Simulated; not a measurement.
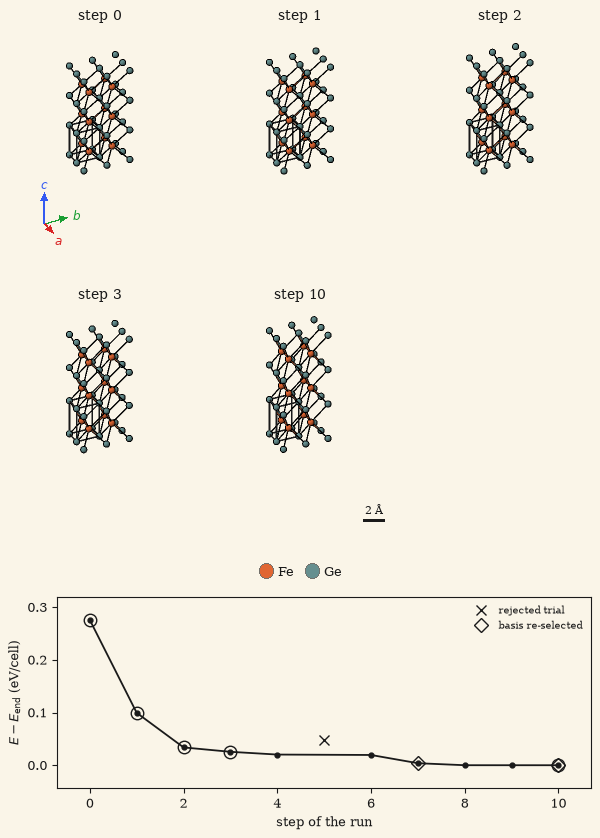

Frames of a relaxation of crystalline FeGe (a generated structure, set up in P-6m2) (coarse preliminary run), marked on the history of the run. Style: ball-and-stick. Shown: the cell of the calculation, repeated 2 × 2 × 3 with one cell outlined, slightly off an axis.

Method: DFT PBE, scalar-relativistic, plane waves, PAW.

The input:
```yaml
crystal:
  lattice:
    - [3.08619641, 0.0, 0.0]
    - [-1.5430982, 2.67272449, 0.0]
    - [0.0, 0.0, 3.00455094]
  atoms:
    - { symbol: Fe, position: [0.66666667, 0.33333333, 0.5], spin: 4.0 }
    - { symbol: Ge, position: [0.0, 0.0, 0.0] }
basis:
  ecutwfc: 420
kpoints:
  mp_grid: { grid: [6, 6, 6] }
hamiltonian:
  xc: pbe
scf:
  occupations: { method: gaussian, width: 0.1 }
  lower_state_search: "off"
output:
  forces: true
  stress: true
  eigenvalues: true
  populations: true
magnetization:
  spin_polarized: true
relax:
  adjacent_minimum: "off"
  f_tol: 0.04
  max_steps: 70
  cell: { stress_tol: 0.4 }
```

Command:
```bash
dft run input.yaml --threads 1 --pin off --max-ram 2560MiB --backend cpu --events-out ev --progress --plain --runs-dir out
```

**Describe the path.**

No atom moves by more than 0.005 Å relative to the cell. Cell: a = b 3.086 → 2.995 Å (−3.0 %), c 3.005 → 3.484 Å (+16.0 %). Volume +9.2 %. Some distances before and after: Fe1–Ge2 2.331 → 2.455 Å. Among the angles between lasting bonds that change: Fe1–Ge2–Fe1 80.3° → 90.4°, Ge2–Fe1–Ge2 80.3° → 90.4°, Ge2–Fe1–Ge2 82.9° → 75.2°. The space group stays P-6m2 (No. 187). The energy falls by 0.276 eV per cell of the calculation in 7 accepted moves (10 points after the start). All forces vanish by symmetry, so only the cell relaxes. Pressure: 21.51 GPa at the start and −0.13 GPa at the end. The line search rejected the trial step at point 5 of the run, counted from 0. The SCF was repeated twice at an unchanged geometry on a basis and grid sized afresh for the cell, which shifted the energy by 15.6 meV per cell of the calculation at most. Energy changes below include the shifts from bases selected anew. From step 0 to 1: volume +6.4 %, energy −0.176 eV per cell of the calculation. From step 1 to 2: volume +3.3 %, energy −65.6 meV per cell of the calculation. From step 2 to 3: volume −0.3 %, energy −8.4 meV per cell of the calculation. From step 3 to 10: volume −0.3 %, energy −25.5 meV per cell of the calculation.

```csv
step,"E − E(0), meV/atom","pressure, GPa","volume, Å³/atom",note
0,0.00,21.51,12.392,
1,-88.11,8.09,13.185,
2,-120.91,0.60,13.619,
3,-125.09,-0.05,13.576,
4,-127.71,0.18,13.498,
5,-113.67,-1.09,13.322,rejected
6,-128.09,0.06,13.481,
7,-135.91,1.09,13.481,"same geometry, new basis"
8,-137.81,0.33,13.491,
9,-137.82,-0.13,13.533,
10,-137.83,-0.13,13.533,"same geometry, new basis"
```

The PBE cell relaxation behind this (2 atoms in its input) took 1.8 min of wall time on one thread of Intel Xeon at 2.5 GHz (Skylake/Cascade Lake), with a peak memory of 0.35 GiB. The host was shared, and the program was a development build.
